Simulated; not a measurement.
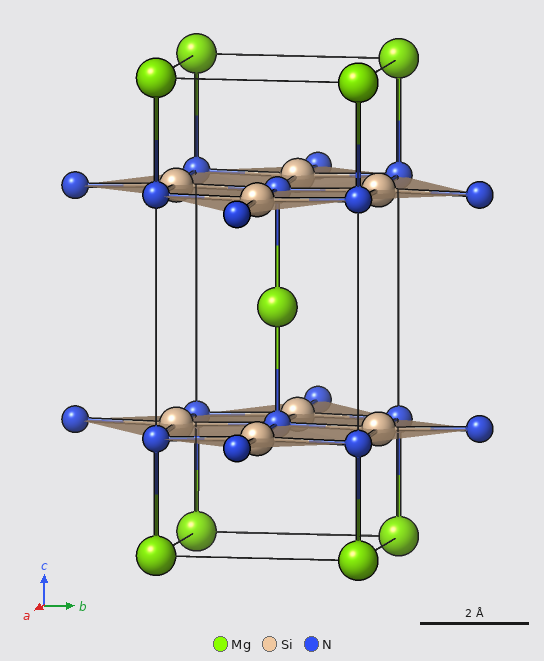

Structure drawing (polyhedral), viewed slightly off an axis. Thin lines show the conventional unit cell, with boundary atoms drawn in all their periodic places. A few atoms beyond the faces are included. Cell: a = 3.84 Å, b = 3.84 Å, c = 8.97 Å, α = 90.00°, β = 90.00°, γ = 90.00°.

Origin of the cell: a structure type filled with these elements by a generator (whether the compound takes this form wasn't checked). Earlier steps of the study may have refined or changed the cell and positions. It went into a calculation with the program.

Question: Describe the crystal.

Answer: Formula: MgSi2N2. The structure has I4/mmm (No. 139) symmetry and a body-centred tetragonal lattice. The structure is of the kind named ThCr₂Si₂ type. Atoms per cell: 10 (2 Mg, 4 Si, 4 N). The polyhedra are SiN4 squares; they share corners and edges. About every Mg there are two N in a linear arrangement at about 2.2 Å. Around each Si lie four N in a square planar arrangement at about 1.9 Å. The neighbours of N are four Si and one Mg in a distorted square pyramidal arrangement (about 1.9 Å to Si, 2.2 Å to Mg).

Run with an electronic-structure code, DFT PBE, scalar-relativistic, plane waves, PAW and these settings: E_cut = 420 eV, k-points about 0.17 Å⁻¹ apart, Gaussian smearing of 0.1 eV, no spin polarisation.

Question: Does it come out as a metal, or with a gap?

Answer: No gap: in this calculation bands cross the Fermi level.

Question: How are the electrons shared out in a Bader analysis?

Answer: Mg +1.50 e; Si +1.62 e; N -2.37 e.

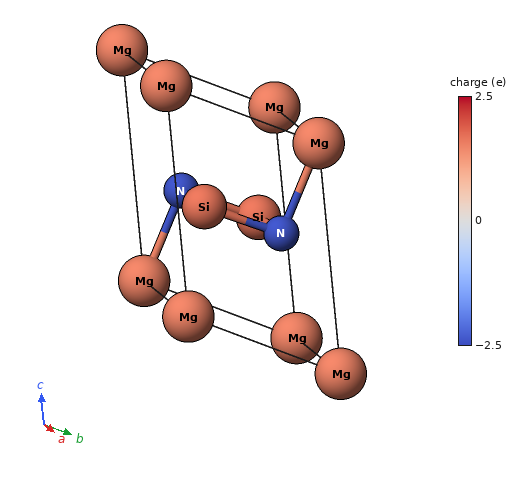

The atoms coloured by those charges. The run's cell of 5 atoms is drawn in a reduced setting, so axes and origin can differ from the first picture.

Question: Does this geometry sit at a stationary point of the energy?

Answer: Yes. All forces vanish to within 0.01 eV/Å. The pressure is 0.0 GPa, close to zero.

The PBE single point behind this (5 atoms in its input) took 2.8 min (wall time) on one thread of AMD EPYC (Zen 3), with a peak memory of 0.72 GiB. Command: `dft run input.yaml --threads 1 --pin off --max-ram 2560MiB --backend cpu --events-out ev --progress --plain --runs-dir out`. The host was shared, so the time is rough. The program was a development build.
